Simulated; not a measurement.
System: TaRu.

Method: a formula put on the sites of a structure type, uncorrected energy per atom over the elements' standard states (H N O F Cl as gases), plane-wave PAW DFT, cell and atoms relaxed at 0 K and 0 GPa, spin start parallel or as listed, metals to 4 meV/atom. Level: r2SCAN, no spin polarisation.

```csv
setting,value
wave cutoff,500 eV
```

The names give the starting types; a cell can relax into another structure.

What does the calculation give for the formation energy of each starting structure type? The cases: tungsten carbide type; rock salt type; zinc blende type.

The lowest is tungsten carbide type, at 0.105 eV/atom; the next, rock salt type, is 0.231 eV/atom higher.

```
starting structure type  formation energy (eV/atom)  volume per atom (Å³)  final space group number
  tungsten carbide type                       0.105                 18.11                       187
         rock salt type                       0.336                 17.27                       225
       zinc blende type                       1.208                 23.03                       216
```

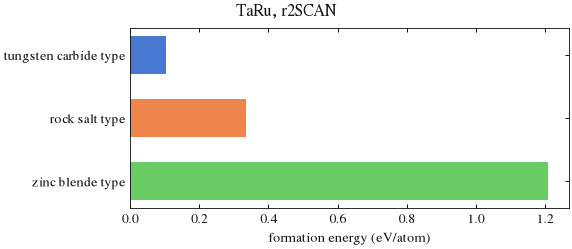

Timing: 3 timed runs behind this (r2SCAN cell relaxation; inputs of 2 atoms) took 61 s to 5.8 min of wall time each, on one thread of Arm Neoverse V2. Launch command: `dft run input.yaml --threads 1 --pin off --max-ram 3072MiB --backend cpu --events-out ev --progress --plain --runs-dir out`. The hosts were shared, so the times are rough. The program was a development build.
